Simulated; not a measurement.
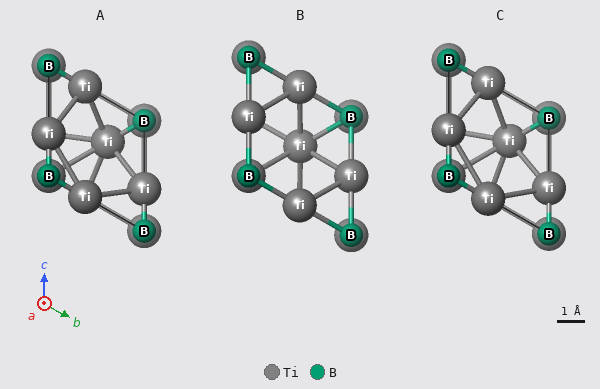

3 geometries from one relaxation of a crystal of Ti4B (a generated structure, set up in I-43m) (coarse preliminary run), in shuffled order. A ball-and-stick model of the cell of the calculation, seen along the a axis.

Theory: DFT PBE, scalar-relativistic, plane waves, PAW. (plane-wave cutoff 420 eV; k-point mesh 6 × 6 × 6; occupations gaussian; smearing width 0.1 eV; no spin polarisation; cell and atoms relaxed; force threshold 0.04 eV/Å; at most 70 steps)

Put them in the order of the run, from the start to the converged end.

Answer. A, C, B. They are steps 0, 1, 6, at +1976 meV per atom, +955 meV per atom relative to the last. Over 5 accepted moves (6 points after the start) the energy falls by 1976 meV per atom. Largest force component: 6.1 eV/Å at the start, under 0.0001 eV/Å at the end. Pressure: 77.05 GPa at the start and 0.38 GPa at the end. At 1 point the geometry stayed and the basis and grid were re-selected for the new cell (energy shift of 3.4 meV per atom at most each time). The largest moves relative to the cell, 0.54 Å, are those of Ti atoms. B stays in place. The volume changes by +23.9 %, with a = b = c 4.356 → 4.678 Å (+7.4 %). Near-neighbour distances that change, for instance: Ti–Ti 2.713 → 3.798 Å, B–Ti 1.661 → 2.326 Å, B–Ti 2.694 → 2.352 Å, Ti–Ti 2.652 → 2.701 Å. Near contacts open: Ti–Ti (2.71 → 3.80 Å). The space group, which depends on the tolerance, stays I-43m (No. 217). Cost: 29 s on 1 thread of Intel(R) Xeon(R) Processor @ 2.70GHz, with other jobs on the host, peak memory 0.37 GiB.
